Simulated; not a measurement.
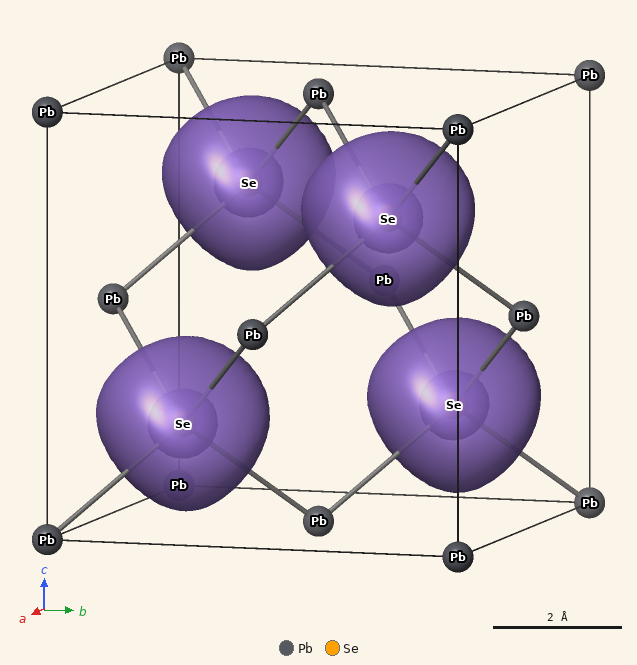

Figure 1: PbSe. Isosurface of the electron localisation function at 0.65 (purple), seen slightly off an axis. Only the valence region is drawn (cores and ρ < 0.01 e/Å³ removed). Sticks mark near contacts.

Space group F-43m; started from the zincblende prototype, which need not be the ambient phase.

The calculation used DFT, PBEsol, plane waves, PAW.

Input file:

```
crystal:
  lattice:
    - [0.0, 3.4487878618, 3.4487878618]
    - [3.4487878618, 0.0, 3.4487878618]
    - [3.4487878618, 3.4487878618, 0.0]
  atoms:
    - { symbol: Pb, position: [0.0, 0.0, 0.0] }
    - { symbol: Se, position: [0.25, 0.25, 0.25] }
kpoints:
  mp_grid: { grid: [6, 6, 6] }
hamiltonian:
  xc: pbesol
scf:
  occupations: { method: fermi_dirac, width: 0.02 }
relax:
  f_tol: 0.005
  cell: {}
output:
  write_density: true
  write_potential: true
  elf: true
  volumetric_format: npy
```

Run with:

```sh
dft run input.yaml --threads 2 --pin off --max-ram 2211MiB --backend cpu --events-out ev --progress --plain --runs-dir out
```

Below, planes, directions and counts refer to the conventional cell (a = 6.79 Å, b = 6.79 Å, c = 6.79 Å, α = 90.00°, β = 90.00°, γ = 90.00°).

The fields are those of the run's last geometry, not of the input's.

Question: What do the ELF domains correspond to?

Answer: At this value the surface marks out four regions wrapped around Se (the valence shell of each), counted in one cell of 8 atoms. Regions shared between cells count once. Profiles from the grid: Pb–Se (2.94 Å): the ELF is about 0.35 at the midpoint.

Question: Metal or insulator at this level of theory?

Answer: It is gapped, with a Kohn–Sham gap of 0.62 eV at the computed k-points (the band edges may lie off the mesh, which would make the gap smaller).

Time and hardware: the PBEsol relaxation behind this (2 atoms in its input) took 6.2 s of wall time on 2 threads of Arm Neoverse V1, with a peak memory of 0.37 GiB. The host was shared, so the time is rough. The program was a development build.
